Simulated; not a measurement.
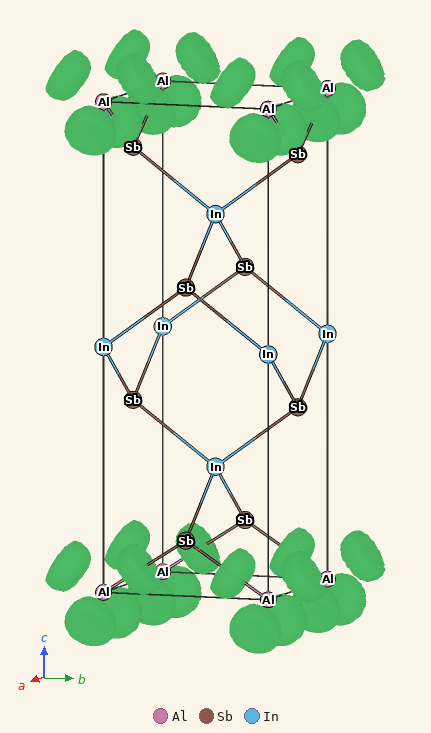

AlIn3Sb4. Isosurface of the electron localisation function at 0.75 (green), seen slightly off an axis. Only the valence region is drawn (cores and ρ < 0.01 e/Å³ removed). Sticks mark near contacts.

Space group P-4m2; started from the ordered alloy on zincblende lattice prototype, which need not be the ambient phase.

Theory: DFT, PBE with spin-orbit coupling, plane waves, PAW.

In a PAW calculation such maps are meaningful between the atoms, not at the nuclei.

Q: Identify the bonds, lone pairs and shells in this picture.

A: The surface consists of four regions between bonded Al–Sb atoms (shared pairs), counted in one cell of 8 atoms. Regions shared between cells count once. Along the contacts the grid gives the following. Al–Sb (2.71 Å): the ELF peaks at about 0.90 between the atoms (localised, covalent bonding). In–Sb (2.82 Å): the ELF peaks at about 0.65 between the atoms.

The run behind this (8 atoms in its input) took 43 s (wall time) on 4 threads of Intel Xeon 6975P-C (Granite Rapids), with a peak memory of 3 GiB. The host was shared, and the program was a development build.
